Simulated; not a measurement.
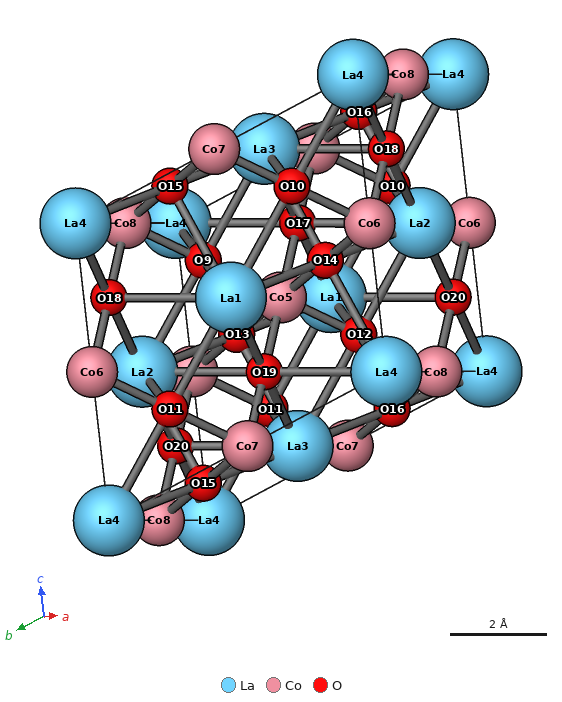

Figure 1. The input geometry of the first run (ball-and-stick view of the cell of the calculation, seen at an oblique angle; atoms are numbered from 1 in the order of the input). An atom can appear more than once, as a periodic image.

## Two runs on LaCoO3

System: LaCoO3 (Pm-3m, 20 atoms in the cell).
Method of the first run: DFT PBE+U, scalar-relativistic, plane waves, PAW, Ueff = 3.32 eV on Co d, no spin polarisation.

The structure was built on a prototype by a generator; it need not be a known phase. Text and figures count atoms from 1; the logs count them from 0 in places.

## Input file, the first run
```yaml
crystal:
  lattice:
    - [-3.8196054218, 3.8196054218, 3.8196054218]
    - [3.8196054218, -3.8196054218, 3.8196054218]
    - [3.8196054218, 3.8196054218, -3.8196054218]
  atoms:
    - { symbol: La, position: [0.0, 0.5, 0.5] }
    - { symbol: La, position: [0.5, 0.0, 0.5] }
    - { symbol: La, position: [0.5, 0.5, 0.0] }
    - { symbol: La, position: [0.0, 0.0, 0.0] }
    - { symbol: Co, position: [0.5, 0.5, 0.5] }
    - { symbol: Co, position: [0.0, 0.0, 0.5] }
    - { symbol: Co, position: [0.0, 0.5, 0.0] }
    - { symbol: Co, position: [0.5, 0.0, 0.0] }
    - { symbol: O, position: [0.5, 0.75, 0.75] }
    - { symbol: O, position: [0.0, 0.25, 0.75] }
    - { symbol: O, position: [0.0, 0.75, 0.25] }
    - { symbol: O, position: [0.5, 0.25, 0.25] }
    - { symbol: O, position: [0.75, 0.75, 0.5] }
    - { symbol: O, position: [0.25, 0.25, 0.5] }
    - { symbol: O, position: [0.25, 0.75, 0.0] }
    - { symbol: O, position: [0.75, 0.25, 0.0] }
    - { symbol: O, position: [0.75, 0.5, 0.75] }
    - { symbol: O, position: [0.25, 0.0, 0.75] }
    - { symbol: O, position: [0.25, 0.5, 0.25] }
    - { symbol: O, position: [0.75, 0.0, 0.25] }
basis:
  ecutwfc: 420
  xc_grid: 2
kpoints:
  mp_grid: { grid: [3, 3, 3], shift: [0.0, 0.0, 0.0] }
hamiltonian:
  xc: pbe
  hubbard: { sites: [{ species: Co, l: d, u_eff: 3.32 }] }
scf:
  occupations: { method: gaussian, width: 0.02 }
output:
  forces: true
  stress: true
  eigenvalues: true
```

Command:
```bash
dft run input.yaml --threads 8 --pin off --max-ram 14336MiB --backend cpu --events-out ev --progress --plain --runs-dir out
```

Hardware: 8 threads of Arm Neoverse V2, 24 GiB of memory available, shared host.

## Output, shortened to warnings, some set-up lines, iterations and results (the first run)
```
Basis set: ecut = 420 eV, 4321 PW (Γ), exchange–correlation on 90×90×90 points (8 copies of the dense FFT grid, shifted against one another)
Symmetry: 192 space group operations
k-points: 4 of 27
Initial density: superposition of atomic densities (chi_scale 0.1, normalization cell, long waves of neutral atoms under a Hubbard term (reshape's long-wave potential 0.00 eV rms, cloud 2.73 Å wide))
[...]
SCF iter   1: F=—  HF=-52323.497137 eV  |F-HF|=—  |Δ(HF+E_count)|=         —  Δρ=2.64e-1  dr2=1.20e2  ethr=3.10e-3  ⟨swp⟩=3.8  Hψ=1659  notcnv=0
SCF iter   2: F=—  HF=-52340.770010 eV  |F-HF|=—  |Δ(HF+E_count)|=    1.73e1  Δρ=4.38e-1  dr2=3.06e2  ethr=3.10e-3  ⟨swp⟩=4.2  Hψ=1623  notcnv=0  defer=29  recentre
SCF iter   3: F=—  HF=-52317.137338 eV  |F-HF|=—  |Δ(HF+E_count)|=    2.36e1  Δρ=6.49e-2  dr2=2.23e0  ethr=3.10e-3  ⟨swp⟩=3.5  Hψ=1111  notcnv=0  defer=44
SCF iter   4: F=—  HF=-52319.527338 eV  |F-HF|=—  |Δ(HF+E_count)|=    2.39e0  Δρ=4.55e-2  dr2=1.28e0  ethr=1.21e-3  ⟨swp⟩=2.0  Hψ=684  notcnv=0  defer=56
SCF iter   5: F=—  HF=-52321.044079 eV  |F-HF|=—  |Δ(HF+E_count)|=    1.52e0  Δρ=1.77e-2  dr2=5.61e-1  ethr=6.97e-4  ⟨swp⟩=2.8  Hψ=810  notcnv=0  defer=60
SCF iter   6: F=—  HF=-52321.098083 eV  |F-HF|=—  |Δ(HF+E_count)|=   5.40e-2  Δρ=8.59e-3  dr2=2.47e-1  ethr=3.05e-4  ⟨swp⟩=2.5  Hψ=586  notcnv=0  defer=60
SCF iter   7: F=—  HF=-52321.035258 eV  |F-HF|=—  |Δ(HF+E_count)|=   6.28e-2  Δρ=6.29e-3  dr2=6.38e-2  ethr=1.34e-4  ⟨swp⟩=2.2  Hψ=844  notcnv=0  defer=58
SCF iter   8: F=—  HF=-52321.029442 eV  |F-HF|=—  |Δ(HF+E_count)|=   5.82e-3  Δρ=1.84e-3  dr2=5.71e-3  ethr=3.47e-5  ⟨swp⟩=2.2  Hψ=724  notcnv=0  defer=58
SCF iter   9: F=—  HF=-52321.028487 eV  |F-HF|=—  |Δ(HF+E_count)|=   9.56e-4  Δρ=3.07e-4  dr2=1.62e-4  ethr=3.10e-6  ⟨swp⟩=2.0  Hψ=780  notcnv=0  defer=58
SCF iter  10: F=—  HF=-52321.028431 eV  |F-HF|=—  |Δ(HF+E_count)|=   5.52e-5  Δρ=8.97e-5  dr2=1.03e-5  ethr=8.80e-8  ⟨swp⟩=2.2  Hψ=714  notcnv=0  defer=58
SCF iter  11: F=—  HF=-52321.028176 eV  |F-HF|=—  |Δ(HF+E_count)|=   2.56e-4  Δρ=1.42e-5  dr2=2.85e-7  ethr=5.61e-9  ⟨swp⟩=2.0  Hψ=727  notcnv=0  defer=58
SCF iter  12: F=-52321.028176 eV  HF=-52321.028176 eV  |F-HF|=7.87e-8  |Δ(HF+E_count)|=   1.08e-7  Δρ=7.62e-6  dr2=9.78e-8  ethr=5.43e-11  ⟨swp⟩=13.5  Hψ=2337  notcnv=0
SCF 1 converged in 12 iterations: F = -52321.028176 eV  dr2 = 9.78e-8
SCF converged after 12 iterations
Free energy (F): -52321.028176 eV
Harris-Foulkes:  -52321.028176 eV  (|F-HF|=7.87e-8)
Internal energy: -52321.028176 eV  (E = F + TS)
E sigma→0 (E₀):  -52321.028176 eV
Fermi energy:    13.154593 eV
--- Per-component energies (eV) ---
  E_band       = -1033.636678
  E_kinetic    = 4667.501901
  E_local      = -19923.525900  (includes V_loc(G=0)·N_el)
  E_nonlocal   = 2775.330304
  E_hartree    = 8313.811255
  E_xc         = -2079.801398
  E_vxc        = -2542.885288  (∫ρ·V_xc dr)
  E_hubbard    = 6.183226  (on-site DFT+U / exact-exchange correction)
  E_vhub       = -36.060571  (the Hubbard potential's part of the band-sum identity)
  E_paw        = -29607.033310  (= ΣΔE_a)
  E_vpaw       = -2601.605445  (= ΣTr[D̂ρ^β])
  E_aug_tail   = 0.028864  (compensation charges beyond the density's cutoff)
  E_ewald      = -16473.523119
  E_smearing   = -0.000000  (= −TS)
  E_closure    = -0.000000  (closes the sum)
  Σ components = -52321.028176   (vs F -52321.028176, Δ=0.00e0)
--- Forces (eV/Å), atoms counted from 1 ---
  atom   1  La     0.00000000    -0.00000000    -0.00000000
  atom   2  La     0.00000000    -0.00000000     0.00000000
  atom   3  La     0.00000000    -0.00000000     0.00000000
  atom   4  La     0.00000000     0.00000000     0.00000000
  atom   5  Co     0.00000000    -0.00000000     0.00000000
  atom   6  Co     0.00000000    -0.00000000    -0.00000000
  atom   7  Co     0.00000000    -0.00000000    -0.00000000
  atom   8  Co     0.00000000    -0.00000000     0.00000000
  atom   9  O      0.00000000     0.00000000     0.00000000
  atom  10  O      0.00000000    -0.00000000    -0.00000000
  atom  11  O      0.00000000     0.00000000     0.00000000
  atom  12  O      0.00000000     0.00000000     0.00000000
  atom  13  O     -0.00000000    -0.00000000     0.00000000
  atom  14  O      0.00000000     0.00000000    -0.00000000
  atom  15  O     -0.00000000     0.00000000    -0.00000000
  atom  16  O     -0.00000000    -0.00000000     0.00000000
  atom  17  O     -0.00000000    -0.00000000     0.00000000
  atom  18  O     -0.00000000    -0.00000000    -0.00000000
  atom  19  O     -0.00000000    -0.00000000     0.00000000
  atom  20  O      0.00000000    -0.00000000    -0.00000000
  max |Σ_I F_I| component: 5.84e-26 eV/Å
--- Stress (GPa, compression-positive) ---
       -0.003401       0.000000       0.000000
       -0.000000      -0.003401       0.000000
        0.000000      -0.000000      -0.003401
  P = ⅓ Tr σ = -0.0034 GPa (-0.034 kbar)
Occupation matrices written to [file]
```

The input of the second run differs as follows (lines with − go, lines with + come):
```diff
-  hubbard: { sites: [{ species: Co, l: d, u_eff: 3.32 }] }
+  hubbard: { sites: [{ species: La, l: f, u_eff: 3.0 }], double_counting: fll }
+  dispersion: d4
```

How does the second run compare with the first run?

The total energies belong to different models, so their difference says nothing on which is more stable or more accurate. The gap of 0.78 eV on the mesh closes. The pressure goes from 0.00 to −3.39 GPa. The number of SCF iterations is the same.

## Output, shortened to warnings, some set-up lines, iterations and results (the second run)
```
Basis set: ecut = 420 eV, 4321 PW (Γ), exchange–correlation on 90×90×90 points (8 copies of the dense FFT grid, shifted against one another)
Symmetry: 192 space group operations
k-points: 4 of 27
Initial density: superposition of atomic densities (chi_scale 0.1, normalization cell, long waves of neutral atoms under a Hubbard term (reshape's long-wave potential 0.00 eV rms, cloud 2.73 Å wide))
[...]
SCF iter   1: F=—  HF=-52336.962996 eV  |F-HF|=—  |Δ(HF+E_count)|=         —  Δρ=2.09e-1  dr2=7.37e1  ethr=3.10e-3  ⟨swp⟩=4.0  Hψ=1676  notcnv=0  defer=2
SCF iter   2: F=—  HF=-52345.323421 eV  |F-HF|=—  |Δ(HF+E_count)|=    8.36e0  Δρ=2.70e-1  dr2=9.51e1  ethr=3.10e-3  ⟨swp⟩=5.5  Hψ=1162  notcnv=0  defer=38
SCF iter   3: F=—  HF=-52333.273306 eV  |F-HF|=—  |Δ(HF+E_count)|=    1.21e1  Δρ=1.08e-1  dr2=1.29e1  ethr=3.10e-3  ⟨swp⟩=3.2  Hψ=1058  notcnv=0  defer=50
SCF iter   4: F=—  HF=-52332.611555 eV  |F-HF|=—  |Δ(HF+E_count)|=   6.62e-1  Δρ=4.15e-2  dr2=3.33e0  ethr=3.10e-3  ⟨swp⟩=3.2  Hψ=927  notcnv=0  defer=53
SCF iter   5: F=—  HF=-52332.290706 eV  |F-HF|=—  |Δ(HF+E_count)|=   3.21e-1  Δρ=3.56e-2  dr2=2.05e0  ethr=1.81e-3  ⟨swp⟩=2.2  Hψ=646  notcnv=0  defer=56
SCF iter   6: F=—  HF=-52331.989767 eV  |F-HF|=—  |Δ(HF+E_count)|=   3.01e-1  Δρ=2.71e-3  dr2=2.29e-2  ethr=1.12e-3  ⟨swp⟩=2.0  Hψ=576  notcnv=0  defer=56
SCF iter   7: F=—  HF=-52331.986494 eV  |F-HF|=—  |Δ(HF+E_count)|=   3.27e-3  Δρ=2.03e-3  dr2=6.73e-3  ethr=1.25e-5  ⟨swp⟩=2.0  Hψ=901  notcnv=0  defer=56
SCF iter   8: F=—  HF=-52331.985695 eV  |F-HF|=—  |Δ(HF+E_count)|=   7.99e-4  Δρ=4.94e-4  dr2=4.13e-4  ethr=3.66e-6  ⟨swp⟩=2.0  Hψ=733  notcnv=0  defer=56
SCF iter   9: F=—  HF=-52331.985628 eV  |F-HF|=—  |Δ(HF+E_count)|=   6.73e-5  Δρ=2.45e-4  dr2=1.01e-4  ethr=2.25e-7  ⟨swp⟩=2.0  Hψ=502  notcnv=0  defer=56
SCF iter  10: F=—  HF=-52331.985672 eV  |F-HF|=—  |Δ(HF+E_count)|=   4.47e-5  Δρ=1.91e-5  dr2=4.89e-7  ethr=5.50e-8  ⟨swp⟩=2.0  Hψ=535  notcnv=0  defer=56
SCF iter  11: F=—  HF=-52331.985403 eV  |F-HF|=—  |Δ(HF+E_count)|=   2.70e-4  Δρ=4.31e-6  dr2=2.67e-8  ethr=5.43e-11  ⟨swp⟩=16.0  Hψ=2593  notcnv=0
SCF iter  12: F=-52331.985403 eV  HF=-52331.985403 eV  |F-HF|=4.91e-9  |Δ(HF+E_count)|=  8.00e-10  Δρ=2.04e-6  dr2=6.29e-9  ethr=1.45e-11  ⟨swp⟩=3.0  Hψ=1313  notcnv=0
SCF 1 converged in 12 iterations: F = -52331.985403 eV  dr2 = 6.29e-9
SCF converged after 12 iterations
Free energy (F): -52331.985403 eV
Harris-Foulkes:  -52331.985403 eV  (|F-HF|=4.91e-9)
Internal energy: -52331.982261 eV  (E = F + TS)
E sigma→0 (E₀):  -52331.983832 eV
Entropy (-TS):   -0.003141 eV (-0.157 meV/atom)
Fermi energy:    13.855999 eV
--- Per-component energies (eV) ---
  E_band       = -976.396006
  E_kinetic    = 4671.351020
  E_local      = -19950.848715  (includes V_loc(G=0)·N_el)
  E_nonlocal   = 2774.438234
  E_hartree    = 8339.654967
  E_xc         = -2081.618095
  E_vxc        = -2545.226674  (∫ρ·V_xc dr)
  E_hubbard    = 1.133431  (on-site DFT+U / exact-exchange correction)
  E_vhub       = 1.113225  (the Hubbard potential's part of the band-sum identity)
  E_paw        = -29607.164132  (= ΣΔE_a)
  E_vpaw       = -2606.550403  (= ΣTr[D̂ρ^β])
  E_aug_tail   = 0.028941  (compensation charges beyond the density's cutoff)
  E_ewald      = -16473.523119
  E_disp       = -5.434794  (pairwise vdW)
  E_smearing   = -0.003141  (= −TS)
  E_closure    = -0.000000  (closes the sum)
  Σ components = -52331.985403   (vs F -52331.985403, Δ=0.00e0)
--- Forces (eV/Å), atoms counted from 1 ---
  atom   1  La     0.00000000    -0.00000000    -0.00000000
  atom   2  La     0.00000000    -0.00000000    -0.00000000
  atom   3  La     0.00000000    -0.00000000    -0.00000000
  atom   4  La     0.00000000    -0.00000000    -0.00000000
  atom   5  Co     0.00000000    -0.00000000     0.00000000
  atom   6  Co     0.00000000    -0.00000000     0.00000000
  atom   7  Co     0.00000000    -0.00000000     0.00000000
  atom   8  Co     0.00000000    -0.00000000    -0.00000000
  atom   9  O      0.00000000    -0.00000000     0.00000000
  atom  10  O      0.00000000     0.00000000    -0.00000000
  atom  11  O      0.00000000     0.00000000    -0.00000000
  atom  12  O      0.00000000     0.00000000     0.00000000
  atom  13  O     -0.00000000     0.00000000    -0.00000000
  atom  14  O     -0.00000000    -0.00000000     0.00000000
  atom  15  O      0.00000000     0.00000000     0.00000000
  atom  16  O      0.00000000     0.00000000     0.00000000
  atom  17  O     -0.00000000     0.00000000     0.00000000
  atom  18  O      0.00000000     0.00000000    -0.00000000
  atom  19  O     -0.00000000     0.00000000     0.00000000
  atom  20  O     -0.00000000    -0.00000000     0.00000000
  max |Σ_I F_I| component: 7.89e-26 eV/Å
--- Stress (GPa, compression-positive) ---
       -3.393286      -0.000000      -0.000000
        0.000000      -3.393286       0.000000
        0.000000      -0.000000      -3.393286
  P = ⅓ Tr σ = -3.3933 GPa (-33.933 kbar)
Occupation matrices written to [file]
```

## The two runs side by side

```tsv
quantity	the first run	the second run
outcome	converged	converged
free energy per atom (eV)	−2616.0514	−2616.5993
gap on the mesh (eV)	0.78	0.00
pressure (GPa)	0.00	−3.39
largest force (eV/Å)	0.000	0.000
SCF iterations	12	12
irreducible k-points	4	4
plane waves at Γ	4321	4321
wall time (shared host)	2.2 s	2.5 s
```

For the second run: The run has no spin polarisation, so a magnetic state may lie lower.
